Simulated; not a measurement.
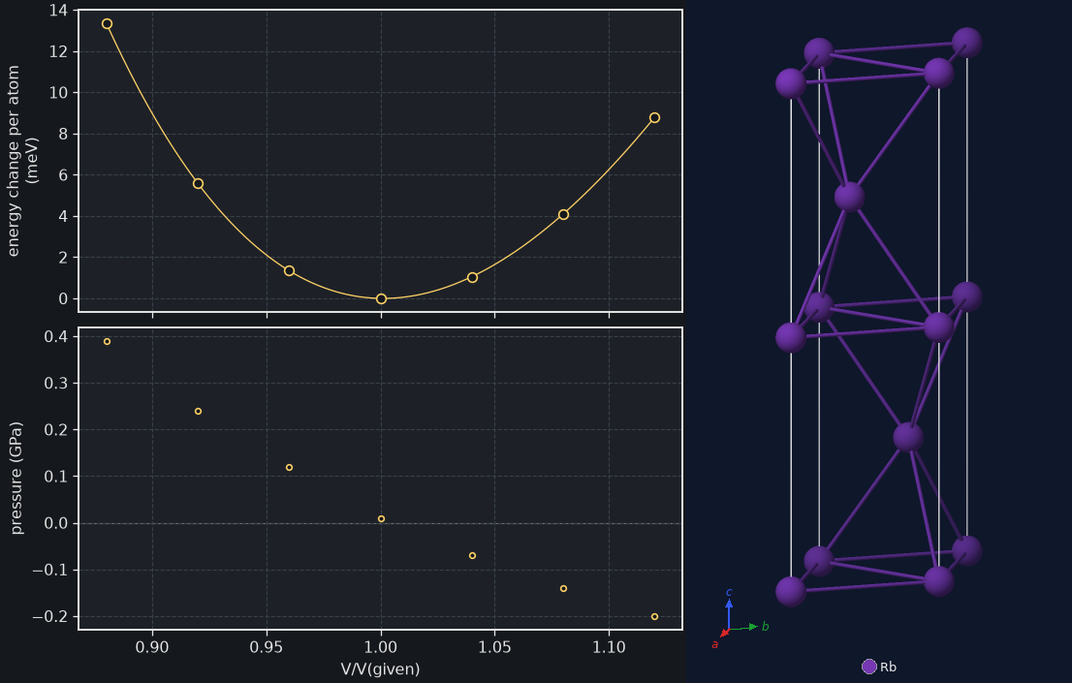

Plotted: energy change per atom and pressure against V/V(given) for Rb, space group P6_3/mmc (No. 194). The conventional cell is drawn beside the plot.

Starting cell:
```xyz
4
Lattice="5.2064 0.0000 0.0000 -2.6032 4.5089 0.0000 0.0000 0.0000 17.1826" Properties=species:S:1:pos:R:3 pbc="T T T"
Rb    0.0000    0.0000    0.0000
Rb    0.0000    0.0000    8.5913
Rb    0.0000    3.0059    4.2956
Rb    2.6032    1.5030   12.8869
```

How it was computed, with an electronic-structure code: plane-wave DFT, scalar-relativistic PAW made under PBE with cores redone for the functional, no dispersion; the given relaxed cell is scaled uniformly, energy at zero smearing counts from the unscaled cell, pressure at the given Fermi-Dirac smearing is positive in compression. Level: RPBE, no spin polarisation.

wave cutoff 420 eV; smearing width 0.1 eV; k mesh 8×8×2.

V(given) is 100.84 Å³/atom.

Question: What equilibrium volume and bulk modulus follow from the curve?

Answer: A third-order Birch–Murnaghan fit gives V0 = 100.96 Å³/atom, B0 = 2.36 GPa and B′ = 3.7.

Question: What does the pressure do across the range?

Answer: It falls from 0.39 GPa at V/V(given) 0.88 to −0.20 GPa at 1.12, and changes sign near 1.00.

The computed values:

| V/V(given) | energy change per atom (meV) | pressure (GPa) |
| --- | --- | --- |
| 0.88 | 13.35 | 0.39 |
| 0.92 | 5.59 | 0.24 |
| 0.96 | 1.34 | 0.12 |
| 1.00 | 0.00 | 0.01 |
| 1.04 | 1.05 | −0.07 |
| 1.08 | 4.09 | −0.14 |
| 1.12 | 8.78 | −0.20 |

Cost: 7 timed runs behind this (RPBE equation of state; inputs of 4 atoms) needed 5.8 to 10 s of wall time each (median 7 s), on 2 threads of Arm Neoverse N1. The hosts were shared, so the times are rough. The program was a development build.
